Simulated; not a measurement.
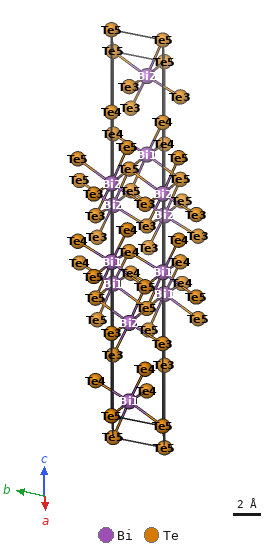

This is crystalline Bi2Te3 (built on the tetradymite type). Style: ball-and-stick. Shown: the conventional cell (3 times the calculation's cell), from a free direction. Lengths and directions refer to the drawn axes.

These are results of DFT, PBE, plane waves, PAW, not measurements. Set-up: plane-wave cutoff 420 eV; k-point mesh 8 × 8 × 8; occupations fermi dirac; smearing width 0.02 eV; no spin polarisation.

Change: The cell is strained by −0.5 % along c and none across it (volume −0.5 %) and the Te atoms are displaced by 0.01 Å relative to the cell: Te3 0.01 Å along −c. No relaxation follows.

Input
```yaml
crystal:
  lattice:
    - [2.1957255919, 1.2677027616, 10.4012764604]
    - [-2.1957255919, 1.2677027616, 10.4012764604]
    - [0.0, -2.5354055231, 10.4012764604]
  atoms:
    - { symbol: Bi, position: [0.3985326064, 0.3985326064, 0.3985326064] }
    - { symbol: Bi, position: [0.6014673936, 0.6014673936, 0.6014673936] }
    - { symbol: Te, position: [0.2131997963, 0.2131997963, 0.2131997963] }
    - { symbol: Te, position: [0.7868002037, 0.7868002037, 0.7868002037] }
    - { symbol: Te, position: [0.0, 0.0, 0.0] }
kpoints:
  mp_grid: { grid: [8, 8, 8] }
  band_path:
    path:
      - [0.0, 0.0, 0.0]
      - [0.5, 0.5, 0.5]
      - [0.8235290355, 0.1764709645, 0.5]
      - [0.5, -0.1764709645, 0.1764709645]
      - [0.5, 0.0, 0.0]
      - [0.3382354822, -0.3382354822, 0.0]
      - [0.6617645178, 0.0, 0.3382354822]
      - [0.5, 0.0, 0.5]
    npoints: 1
hamiltonian:
  xc: pbe
scf:
  occupations: { method: fermi_dirac, width: 0.02 }
  n_extra_bands: 5
output:
  forces: true
  stress: true
  eigenvalues: true
```

Launched with:
```bash
dft run input.yaml --threads 4 --pin off --max-ram 4608MiB --backend cpu --events-out ev --progress --plain --runs-dir out
```

> What does the calculation give for the changed structure?

The energy changes by less than 1 meV per atom. The pressure goes from 1.6 to 1.7 GPa. The largest forces, 0.17 eV/Å, act on Te3 and Te4; on Te3 it points along −c. The space group stays R-3m (No. 166).

Limits of the set-up: without a dispersion correction the spacing of layers or molecules that only dispersion holds together is unreliable.

Of two timed runs behind this (PBE single point; inputs of 5 atoms), the shorter needed 8 s of wall time and the longer 10 s, on 4 threads of Arm Neoverse V2. The hosts were shared, and the program was a development build.
